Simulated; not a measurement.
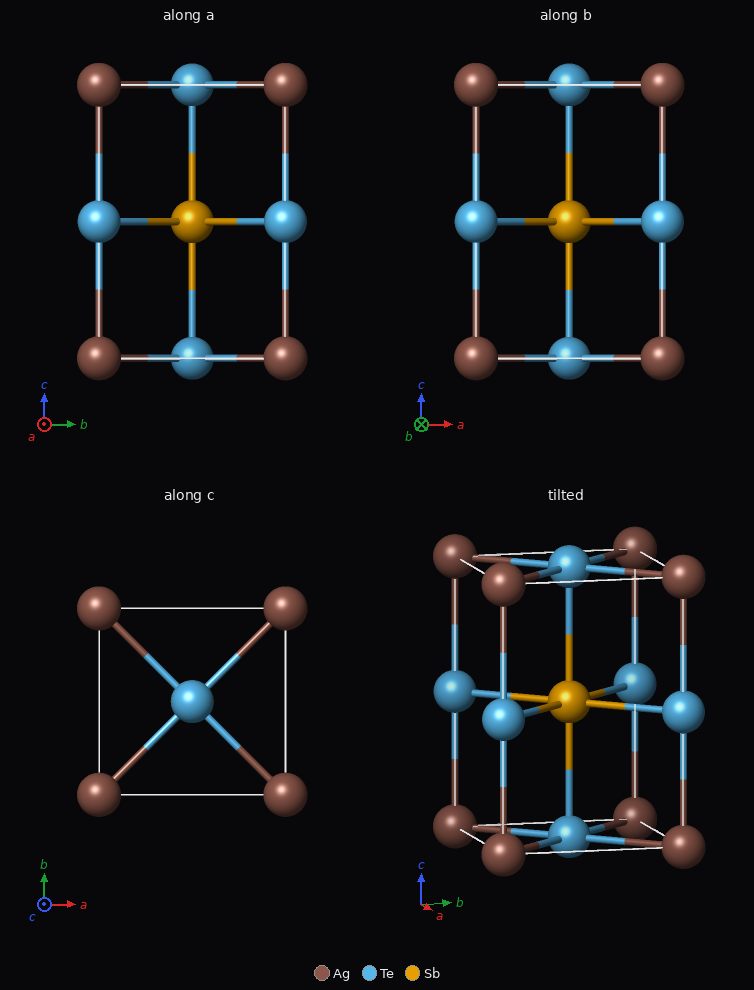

A ball-and-stick rendering, viewed along the a axis, along the b axis, along the c axis and slightly off an axis. The frame is the conventional unit cell; atoms at its boundary are shown with their periodic copies.

Lattice parameters: a = 4.276 Å, b = 4.276 Å, c = 6.271 Å, α = 90.00°, β = 90.00°, γ = 90.00°.

Question: Reconstruct the structure as a table of Wyckoff sites.

Answer: Space group P4/mmm (No. 123).
```json
{"atom": "Ag", "site": "1a", "x": "0.0000", "y": "0.0000", "z": "0.0000"}
{"atom": "Te", "site": "1b", "x": "0.0000", "y": "0.0000", "z": "0.5000"}
{"atom": "Sb", "site": "1d", "x": "0.5000", "y": "0.5000", "z": "0.5000"}
{"atom": "Te", "site": "1c", "x": "0.5000", "y": "0.5000", "z": "0.0000"}
```

Source of the structure: a structure type filled with these elements by a generator (whether the compound takes this form wasn't checked). What is shown is the relaxed result from DFT, PBE, plane waves, PAW.

The PBE relaxation behind this (4 atoms in its input) took 16 s on 2 threads (processor not recorded). The program was a development build.
